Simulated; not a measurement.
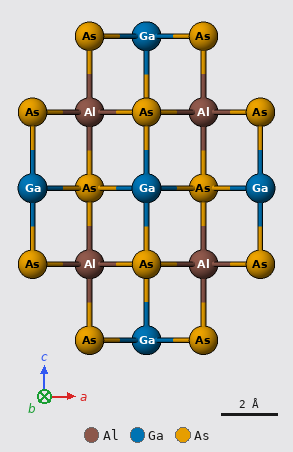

This is the input geometry for a relaxation of a crystal of AlGaAs₂ (built on the CaCeN2-123 type type). Style: ball-and-stick. Shown: the cell of the calculation, along the b axis.

Method: DFT, PBEsol, plane waves, PAW.

The input:
```yaml
crystal:
  lattice:
    - [4.08935456, 0.0, 0.0]
    - [0.0, 4.08935456, 0.0]
    - [0.0, 0.0, 5.45461702]
  atoms:
    - { symbol: Al, position: [0.0, 0.0, 0.0] }
    - { symbol: Ga, position: [0.5, 0.5, 0.5] }
    - { symbol: As, position: [0.0, 0.0, 0.5] }
    - { symbol: As, position: [0.5, 0.5, 0.0] }
kpoints:
  mp_grid: { grid: [6, 6, 4] }
hamiltonian:
  xc: pbesol
scf:
  occupations: { method: fermi_dirac, width: 0.03 }
relax:
  f_tol: 0.01
  cell: {}
  max_steps: 120
```

Run as
```bash
dft run input.yaml --threads 2 --pin off --max-ram 20275MiB --backend cpu --events-out ev --progress --plain --runs-dir out
```

Question: What does the optimiser find from here?

Answer: No atom moves by more than 0.005 Å relative to the cell. Cell: a = b 4.089 → 3.729 Å (−8.8 %), c 5.455 → 5.278 Å (−3.2 %). Volume −19.5 %. Some distances before and after: Ga2–As3 2.892 → 2.637 Å, Al1–As4 2.892 → 2.637 Å, Al1–As3 2.727 → 2.639 Å, Ga2–As4 2.727 → 2.639 Å. The space group stays P4/mmm (No. 123). After 5 accepted moves (6 points after the start) the energy has fallen by 200 meV per atom. All forces vanish by symmetry, so only the cell relaxes. The pressure goes from −11.00 to −0.02 GPa. The SCF was repeated once at an unchanged geometry on a basis and grid sized afresh for the cell, which shifted the energy by 0.6 meV per atom at most.

The structure at the end:

```
Al Ga As
1.0
     3.72942    0.00000    0.00000
     0.00000    3.72942    0.00000
     0.00000    0.00000    5.27828
Al Ga As
1 1 2
Direct
  0.00000 0.00000 0.00000
  0.50000 0.50000 0.50000
  0.00000 0.00000 0.50000
  0.50000 0.50000 0.00000
```

The end point in the same view:

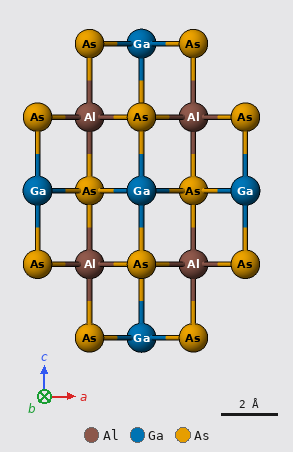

The PBEsol relaxation behind this (4 atoms in its input) took 9.1 s on 2 threads of AMD EPYC 7R13 (Zen 3), with a peak memory of 0.64 GiB. The host was shared, and the program was a development build.
